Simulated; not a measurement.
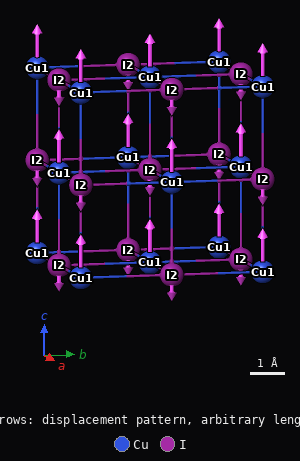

The lowest optical mode of a crystal of CuI (a generated structure) at a fixed volume, space group Fm-3m (No. 225), at the zone centre. The pink arrows give the relative displacements of the atoms. A ball-and-stick model of the conventional cell (4 times the calculation's cell), seen slightly off an axis. Lengths and directions refer to the drawn axes.

All numbers below come from an electronic-structure code, DFT LDA, scalar-relativistic, plane waves, PAW. Set-up: plane-wave cutoff 420 eV; k-point mesh 14 × 14 × 14; occupations fermi dirac; smearing width 0.15 eV; no spin polarisation.

The frequencies depend somewhat on the k-mesh and the smearing.

Question: Is the structure stable against all modes at this point?

Answer: Yes: this softest mode has a real frequency, and so have all others here. That speaks for this wave vector alone: the rest of the zone isn't judged here. This is the T₁u mode (triply degenerate; one member of the set is drawn) at 3.2 meV, the only optical level, infrared-active by symmetry. The Cu sublattice moves against the I sublattice, along c; it stretches short Cu–I bonds (2.82 Å); the kinetic energy is shared as Cu 67 %, I 33 %. In this calculation the crystal has no gap, so free carriers would screen its infrared response.

The LDA phonon run behind this took 45 s on one thread of Intel Xeon 6975P-C (Granite Rapids). Launch command: `dft run input.yaml --threads 1 --pin off --max-ram 1228MiB --backend cpu --events-out ev --progress --plain --runs-dir out`. The host was shared, and the program was a development build.
